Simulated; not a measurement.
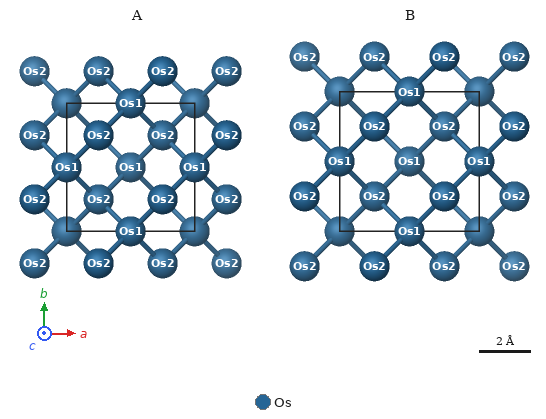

Two geometries of crystalline Os (built on the diamond_227 type) (coarse preliminary run), drawn at one scale. One is the start of a relaxation, the other its converged end. A ball-and-stick model of the conventional cell (4 times the calculation's cell), seen along the c axis. Lengths and directions refer to the drawn axes.

Theory: DFT r2SCAN, scalar-relativistic, plane waves, PAW. (plane-wave cutoff 500 eV; k-point mesh 6 × 6 × 6; occupations gaussian; smearing width 0.1 eV; no spin polarisation; cell and atoms relaxed; force threshold 0.04 eV/Å; at most 70 steps)

Question: Which one is relaxed?

Answer: Structure B is the relaxed one. Case: diamond type (Fd-3m, No. 227). No atom moves by more than 0.005 Å relative to the cell. Cell: a = b = c 5.054 → 5.517 Å (+9.2 %). Volume +30.1 %. Near-neighbour distances that change, for instance: Os1–Os2 2.189 → 2.389 Å. The space group stays Fd-3m (No. 227). The energy falls by 1247 meV per atom in 4 accepted moves (5 points after the start). All forces vanish by symmetry, so only the cell relaxes. Pressure: 104.20 GPa at the start and 0.02 GPa at the end. The SCF was repeated once at an unchanged geometry on a basis and grid sized afresh for the cell, which shifted the energy by 3.9 meV per atom at most. The run took roughly 9 core-seconds on a shared host.
